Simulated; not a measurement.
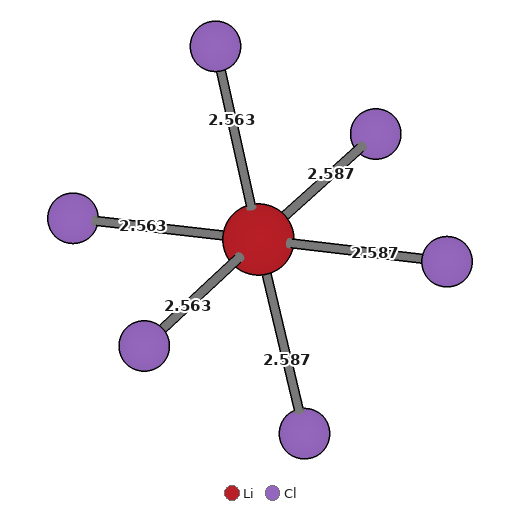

The surroundings of site Li1 (at 0.333, 0.667, 0.877) in LiCl (P6_3/mmc), with bond lengths in Å.

Source of the atomic positions: the end point of a relaxation with DFT PBE, scalar-relativistic, plane waves, PAW; the starting structure was generated, so it need not be a known form of this composition.

```
CELL_PARAMETERS angstrom
3.62127 0.00000 0.00000
-1.81063 3.13611 0.00000
0.00000 0.00000 12.02068
ATOMIC_POSITIONS crystal
Li 0.33333 0.66667 0.87672
Li 0.66667 0.33333 0.12328
Li 0.66667 0.33333 0.37672
Li 0.33333 0.66667 0.62328
Cl 0.66667 0.33333 0.75000
Cl 0.00000 0.00000 0.00000
Cl 0.33333 0.66667 0.25000
Cl 0.00000 0.00000 0.50000
```

Bond valence s = exp((R0 − d)/b), R0 fitted to published crystal structures with b = 0.37 Å; R0 in Å: Li+–Cl 1.904.

### Calculate the bond-valence sum of Li1 from the bonds drawn.

3 × 0.168 + 3 × 0.158 = 0.98 v.u., against a formal valence of 1: a close match.

### And over the whole structure?

```json
{"site": "Li1", "x, y, z": "0.333, 0.667, 0.877", "formal valence": "+1", "bond-valence sum": "0.99", "difference": "-0.01"}
{"site": "Cl1", "x, y, z": "0.667, 0.333, 0.750", "formal valence": "−1", "bond-valence sum": "0.96", "difference": "-0.04"}
{"site": "Cl2", "x, y, z": "0.000, 0.000, 0.000", "formal valence": "−1", "bond-valence sum": "1.02", "difference": "0.02"}
```

These sums include all anions within 5 Å. The global instability index (root mean square of the differences over all atoms) is 0.03 v.u.: little strain. Cells relaxed with PBE tend to have slightly long bonds, which would lower such sums; a cell held at other lengths needn't follow.

The PBE elastic-constant run behind this (8 atoms in its input) took 1.8 min on one thread of Intel Xeon Platinum 8259CL (Skylake/Cascade Lake), with a peak memory of 0.49 GiB. Command: `dft run input.yaml --threads 1 --pin off --max-ram 2048MiB --backend cpu --events-out ev --progress --plain --runs-dir out`. The host was shared, so the time is rough. The program was a development build.
